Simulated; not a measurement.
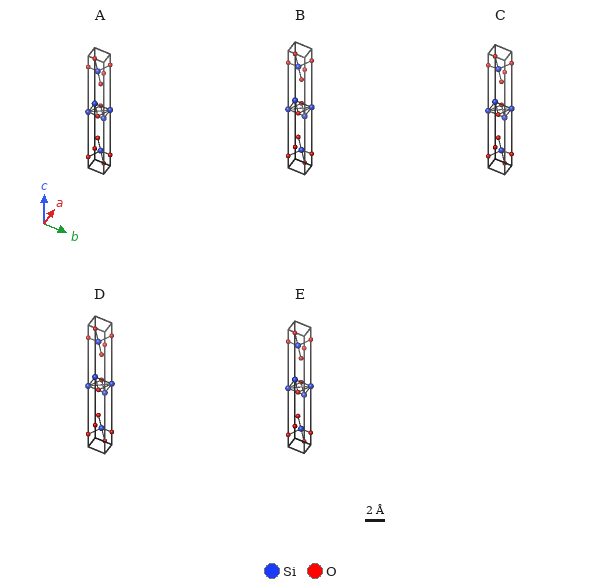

5 geometries from one relaxation of solid SiO2 (a generated structure, set up in R-3m) (coarse preliminary run), in shuffled order. The picture is a ball-and-stick view of the conventional cell (3 times the calculation's cell), seen from a free direction. Lengths and directions refer to the drawn axes.

Theory: DFT PBE+D3(BJ), scalar-relativistic, plane waves, PAW. Set-up: plane-wave cutoff 420 eV; k-point mesh 6 × 6 × 6; occupations gaussian; smearing width 0.1 eV; no spin polarisation; cell and atoms relaxed; force threshold 0.04 eV/Å; at most 70 steps.

Order the frames from highest to lowest energy.

A, E, C, B, D. They are steps 0, 1, 2, 6, 11, at +222 meV per atom, +87.2 meV per atom, +31.0 meV per atom, +4.5 meV per atom relative to the last. Over 8 accepted moves (11 points after the start) the energy falls by 222 meV per atom. Largest force component: 0.8 eV/Å at the start, 0.003 eV/Å at the end. The pressure goes from 47.96 to 0.09 GPa. The SCF was repeated 3 times at an unchanged geometry on a basis and grid sized afresh for the cell, which shifted the energy by 22.8 meV per atom at most. The largest moves relative to the cell, 0.10 Å, are those of O atoms. Si stays in place. The volume changes by +25.2 %, with a = b 2.505 → 2.686 Å (+7.2 %), c 13.432 → 14.632 Å (+8.9 %). Some distances before and after: Si–Si 2.505 → 2.686 Å, O–Si 1.721 → 1.801 Å. Among the angles between lasting bonds that change: Si–O–Si 93.4° → 96.4°. The space group stays R-3m (No. 166). The run took 5.7 s on 1 thread of AMD EPYC 9R45 96-Core Processor (Zen 5), on a shared host, peak memory 0.33 GiB.
